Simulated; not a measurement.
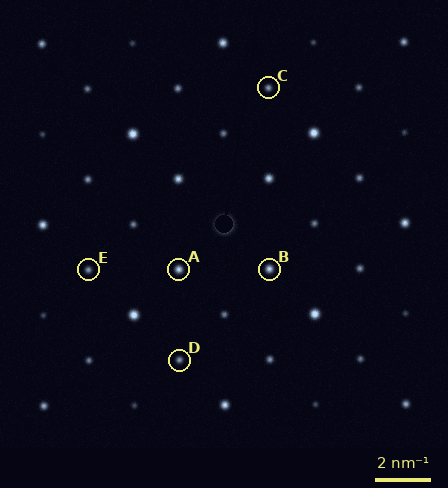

Kinematic zone-axis pattern, calculated for 120 keV electrons with B = 0.5 Å². The zone axis points towards the electron source and the pattern is seen from the source side.

ThSb, space group P4_2/mmc (No. 131), a = 4.23 Å, c = 8.80 Å. Structure: the end point of a relaxation at fixed volume with DFT PBEsol, scalar-relativistic, plane waves, PAW; the starting structure was generated, so it need not be a known form of this composition.

Spot A is indexed -1 0 0 and spot B 0 -1 0.

Q: Give hkl for C, D, E.

A: C = −2A − B = 2 1 0 (d = 1.893 Å). D = 2A + B = -2 -1 0 (d = 1.893 Å). E = 2A − B = -2 1 0 (d = 1.893 Å).

Q: Which zone axis is this?

A: The cross product of A and B is parallel to [001]; every spot obeys hu + kv + lw = 0.

Q: What are the spacings of A and B and the angle between them?

A: d(A) = 4.234 Å, d(B) = 4.234 Å, and the angle is 90.0°.

Cost: a run of the PBEsol fixed-volume relaxation behind this (4 atoms in its input) took 33 s (wall time) on 4 threads of Arm Neoverse N1, with a peak memory of 0.61 GiB. The host was shared, and the program was a development build.
